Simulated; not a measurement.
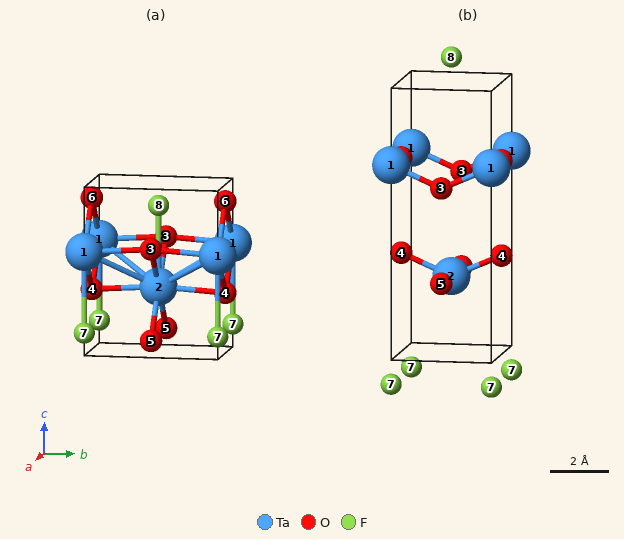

The structure of a crystal of TaO$_{2}$F (a generated structure, set up in Pmmn) (coarse preliminary run) before (left) and after (right) a relaxation, at one scale.

A ball-and-stick model of the cell of the calculation, seen slightly off an axis.

Computed with an electronic-structure code, DFT PBE, scalar-relativistic, plane waves, PAW. Set-up: plane-wave cutoff 420 eV; k-point mesh 6 × 4 × 4; occupations gaussian; smearing width 0.1 eV; no spin polarisation; cell and atoms relaxed; force threshold 0.04 eV/Å; at most 70 steps.

**Summarise the run.**

After 34 accepted moves (40 points after the start) the energy has fallen by 2479 meV per atom. Largest force component: 7.2 eV/Å at the start, 0.013 eV/Å at the end. Pressure: 10.86 GPa at the start and 0.03 GPa at the end. The SCF was repeated 6 times at an unchanged geometry on a basis and grid sized afresh for the cell, which shifted the energy by 203 meV per atom at most. The largest moves relative to the cell, 2.14 Å, are those of F7 and F8. F7 goes along −c. By element the largest moves are F 2.14 Å, O 1.79 Å, Ta 0.97 Å. The drawn cell changes as follows: a 2.898 → 3.889 Å (+34.2 %), b 4.720 → 3.545 Å (−24.9 %), c 5.936 → 9.578 Å (+61.4 %); the volume changes by +62.6 %. Some distances before and after: Ta1–F7 2.857 → 7.719 Å, Ta1–Ta2 3.093 → 4.925 Å, Ta1–O4 2.110 → 3.910 Å, Ta1–F7 (another image) 3.079 → 1.859 Å. Near contacts open: Ta1–O4 (2.11 → 3.91 Å), Ta1–Ta2 (3.09 → 4.92 Å), Ta2–O3 (2.11 → 3.91 Å). Among the angles between lasting bonds that change: O6–Ta1–O6 81.2° → 178.0°, Ta1–O6–Ta1 81.2° → 178.0°, O3–Ta1–O3 172.5° → 133.0°. The space group stays Pmmn (No. 59). The run took 6.7 min on 1 thread of Intel(R) Xeon(R) Processor @ 2.70GHz (shared host), peak memory 0.5 GiB.
